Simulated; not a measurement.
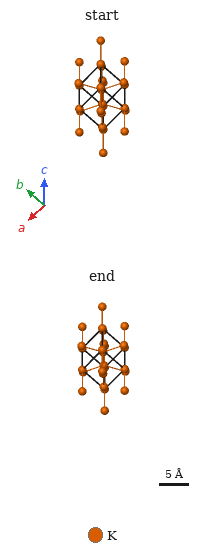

The structure of solid K (built on the omega_191 type) before (top) and after (bottom) a relaxation, at one scale.

A ball-and-stick model of the cell of the calculation, seen from a free direction.

Case: omega type (P6/mmm, No. 191).

Level of theory: DFT PBEsol, scalar-relativistic, plane waves, PAW.

Input file:
```yaml
crystal:
  lattice:
    - [7.9499407458, 0.0, 0.0]
    - [-3.9749703729, 6.8848506444, 0.0]
    - [0.0, 0.0, 4.8736593267]
  atoms:
    - { symbol: K, position: [0.0, 0.0, 0.0] }
    - { symbol: K, position: [0.3333333333, 0.6666666667, 0.5] }
    - { symbol: K, position: [0.6666666667, 0.3333333333, 0.5] }
basis:
  ecutwfc: 420
kpoints:
  mp_grid: { grid: [9, 9, 10] }
hamiltonian:
  xc: pbesol
scf:
  occupations: { method: gaussian, width: 0.1 }
output:
  forces: true
  stress: true
  eigenvalues: true
relax:
  adjacent_minimum: "off"
  f_tol: 0.01
  max_steps: 80
  cell: { stress_tol: 0.05 }
```

> Describe what moved and what it gained.

The atoms keep their places relative to the cell (all moves are under 0.005 Å). Cell: a = b 7.950 → 7.434 Å (−6.5 %), c 4.874 → 4.484 Å (−8.0 %). Volume −19.5 %. Among the contacts that change: K1–K1 4.874 → 4.484 Å, K2–K3 4.590 → 4.292 Å. The space group stays P6/mmm (No. 191). After 4 accepted moves (5 points after the start) the energy has fallen by 34.4 meV per atom. All forces vanish by symmetry, so only the cell relaxes. The pressure goes from −0.53 to −0.01 GPa. At 1 point the geometry stayed and the basis and grid were re-selected for the new cell (energy shift of less than 0.05 meV per atom at most each time).

Time and hardware: the PBEsol cell relaxation behind this (3 atoms in its input) took 2.4 min of wall time on one thread (processor not recorded). The program was a development build.
